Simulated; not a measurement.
System: Al₂O₅, space group C2/m (No. 12) (cell built by us, not taken from a database).

Starting cell:
```xyz
7
Lattice="4.8758 -1.4926 -0.8843 4.8758 1.4926 -0.8843 -5.2490 0.0000 6.4162" Properties=species:S:1:pos:R:3 pbc="T T T"
Al    0.4248    0.0000    3.6711
Al    4.0778    0.0000    0.9765
O     0.8549    0.0000    5.3999
O     3.6477    0.0000   -0.7523
O     0.0000    0.0000    0.0000
O    -1.1942    0.0000    2.7078
O     5.6967    0.0000    1.9398
```

Computed with an electronic-structure code: Born effective charges by linear response at the zone centre, in units of the proton charge, Cartesian axes of the given cell; plane waves with PAW datasets. Level: PBEsol, no spin polarisation.

- wave cutoff: 420 eV
- k mesh: 12×12×8
- occupations: fixed
- pressure: 0 GPa

Predict the mean Born effective charge of each atom. The cases: Al 1; Al 2; O 1; O 2; O 3; O 4; O 5.

The largest in size is that of O 3, 3.39 e, and the charges add up to 0.00 e. O 3 is the most anisotropic: its diagonal components run from −0.87 to 9.81 e.

```
atom  mean Born effective charge (e)  Born charge xx (e)  Born charge zz (e)
Al 1                            2.43               1.642               2.937
Al 2                            2.43               1.642               2.937
 O 1                           -2.54              -1.115              -0.877
 O 2                           -2.54              -1.115              -0.877
 O 3                            3.39               1.242              -0.868
 O 4                           -1.59              -1.148              -1.625
 O 5                           -1.59              -1.148              -1.625
```

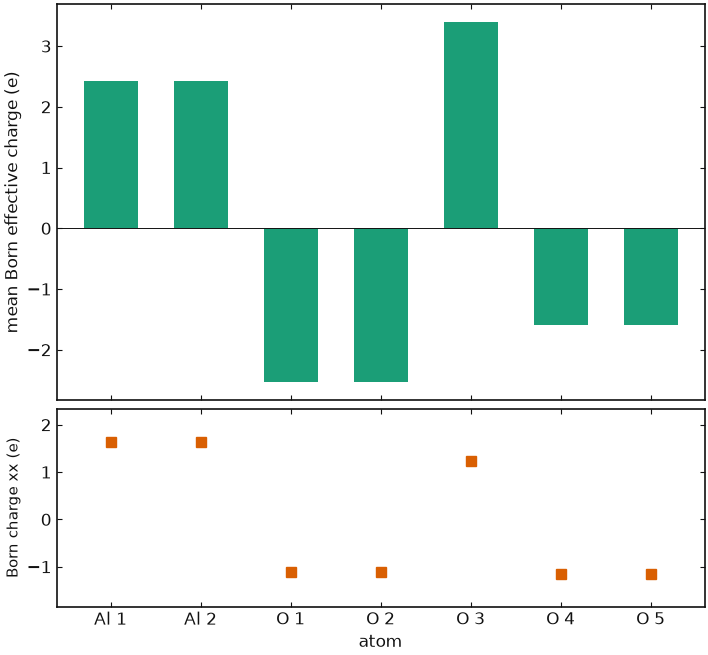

Caveats: a crossing between the sampled k points may be missed; response not fully shown to be converged on the k mesh; relaxed tensor left out for unstable modes.

Timing: the PBEsol phonon run behind this took 13 min (wall time) on 4 threads of Intel Xeon Platinum 8259CL (Skylake/Cascade Lake), with a peak memory of 4.7 GiB. The command was `dft run input.yaml --threads 4 --pin off --max-ram 12288MiB --backend cpu --events-out ev --progress --plain --runs-dir out`. The host was shared, so the time is rough. The program was a development build.
